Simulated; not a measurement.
System: Sr, space group Pm-3m (No. 221).

Structure:
```xyz
1
Lattice="3.8517 0.0000 0.0000 0.0000 3.8517 0.0000 0.0000 0.0000 3.8517" Properties=species:S:1:pos:R:3 pbc="T T T"
Sr    0.0000    0.0000    0.0000
```

Method: periodic Kohn-Sham DFT of a crystal at fixed atoms, scaled to the stated factor times the given cell; pressure positive in compression, energy less spherical unpolarised free atoms. Level: PBE.

method all-electron LAPW; relativity scalar; k mesh 13×13×13; occupations Fermi–Dirac; smearing width 0.05 eV; basis error target 1 (meV/atom); nucleus Gaussian.

V(given) is 57.14 Å³/atom.

Describe the result: the energy less free atoms and pressure against V/V(given). The V/V(given) takes the values 0.941, 0.980, 1.000, 1.020, 1.060.

A third-order Birch–Murnaghan fit gives V0 = 57.24 Å³/atom, B0 = 7 GPa and B′ = 3.3. The energy less free atoms is −1.2248 eV/atom at V/V(given) 0.941 and −1.2260 eV/atom at 1.060; the lowest computed point is at V/V(given) 1.000 (−1.2299 eV/atom), and no other minimum shows among the points. The pressure falls from 0.492 GPa at V/V(given) 0.941 to −0.359 GPa at 1.060, and changes sign near 1.002.

```csv
V/V(given),energy less free atoms (eV/atom),pressure (GPa)
0.941,-1.2248,0.492
0.980,-1.2293,0.161
1.000,-1.2299,0.013
1.020,-1.2295,-0.122
1.060,-1.2260,-0.359
```

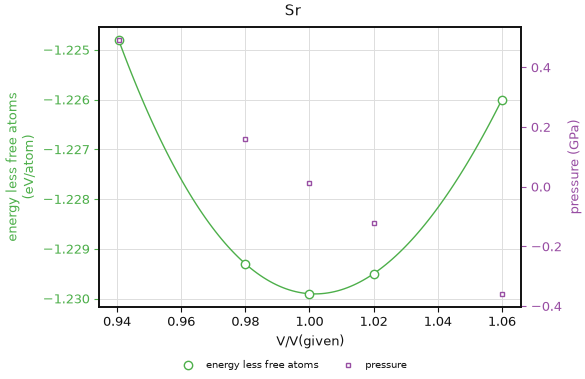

Time and hardware: 5 timed runs behind this took 4.2 to 7.7 s of wall time each (median 4.3 s), on one thread of Arm Neoverse V1. Launch command: `dft run input.yaml --threads 1 --pin off --max-ram 2048MiB --backend cpu --events-out ev --progress --plain --runs-dir out`. The hosts were shared, so the times are rough. The program was a development build.
